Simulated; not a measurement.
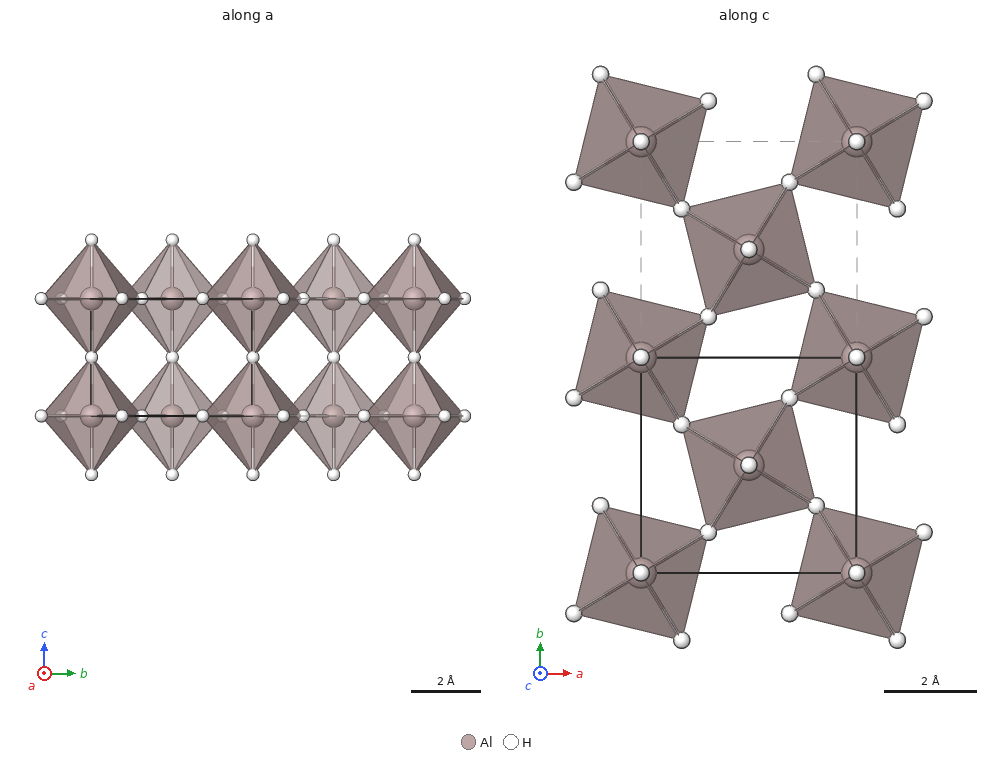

A polyhedral rendering, viewed along the a axis and along the c axis. The conventional unit cell (solid box) is repeated to 1×2×1 cells. A few atoms beyond the faces are included.

AlH$_{3}$, space group P4/mbm (No. 127), a = 4.72 Å, b = 4.72 Å, c = 3.43 Å, α = 90.00°, β = 90.00°, γ = 90.00°.

Setup: DFT PBE, scalar-relativistic, plane waves, PAW; wavefunction cutoff 420 eV, the zone sampled with 6×6×8 points, Gaussian smearing of 0.02 eV, no spin polarisation.

Classify it as metallic or gapped, with the value.

A semiconductor at this level, with a gap of 0.81 eV on the k-mesh (the true edges may lie between mesh points, so the gap can be somewhat smaller).

The starting point was a structure type filled with these elements by a generator (whether the compound takes this form wasn't checked). Earlier steps of the study may have refined or changed the cell and positions. The program was used for an electronic-structure calculation on it.

Cost: the run behind this (8 atoms in its input, 2 SCF iterations) took 4.2 s (wall time) on one thread of Arm Neoverse V1, with a peak memory of 0.3 GiB. The host was shared, and the program was a development build.
